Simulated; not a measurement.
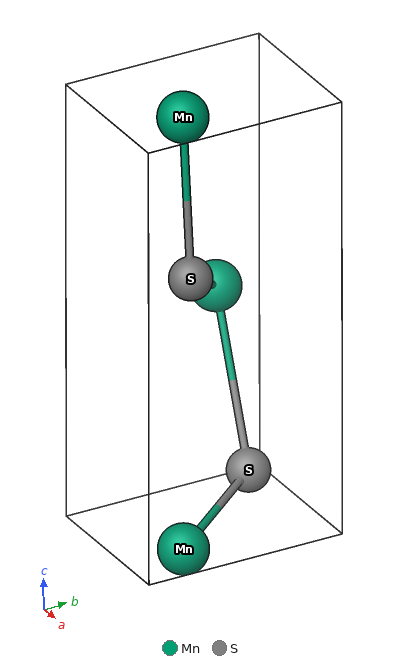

We look at a ball-and-stick model of the crystal slightly off an axis. The cell (the run's own, in a reduced setting) is drawn as a box.

```xyz
4
Lattice="3.9948 -0.0200 0.0094 -1.9801 -3.4968 0.0059 -0.0151 0.0198 -6.3883" Properties=species:S:1:pos:R:3 pbc="T T T"
Mn    2.0082   -1.1177   -6.3300
Mn   -0.2476   -2.3066   -3.1774
S     1.8210   -1.2983   -3.8790
S     0.2499   -2.6490   -0.5498
```

All computed values are from the program, DFT, PAW plane waves, PBE0. Settings: plane waves up to 420 eV, k-points about 0.36 Å⁻¹ apart, Fermi-Dirac smearing of 0.034 eV, collinear spins.

Question: Describe the magnetic solution.

Answer: In the lowest state found: antiferromagnetic (within this cell). Site moments: 1 Mn +4.3 μB and 1 Mn −4.0 μB. The net spin moment of the whole cell is 0.0 μB, including what lies between the atoms and on sites without an arrow.

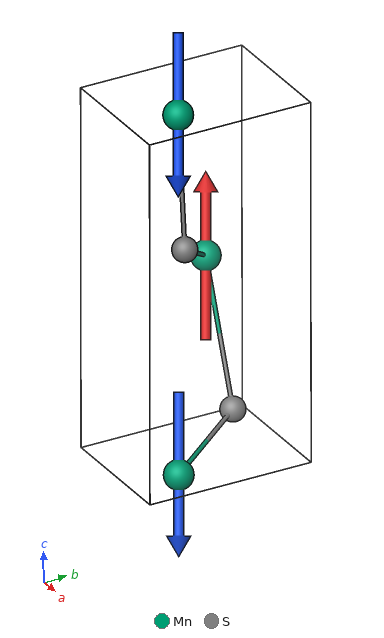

Arrows are the site magnetic moments above 0.25 μB (those induced on non-metal atoms are left out); longer means larger, and red and blue are up and down (without spin-orbit coupling the axis itself is arbitrary).

About the cell: it is a known structure type with the cell strained and the atoms shaken on purpose, and it is unrelaxed. The program was used for an electronic-structure calculation on it.

At this level of theory the cell isn't at rest (force components up to 3.7 eV/Å), so its distances can differ from those at equilibrium, the more so the softer the solid, and its magnetic state may change on relaxation.

Cost: the run behind this (4 atoms in its input) took 7.7 min of wall time on 2 threads (processor not recorded). The program was a development build.
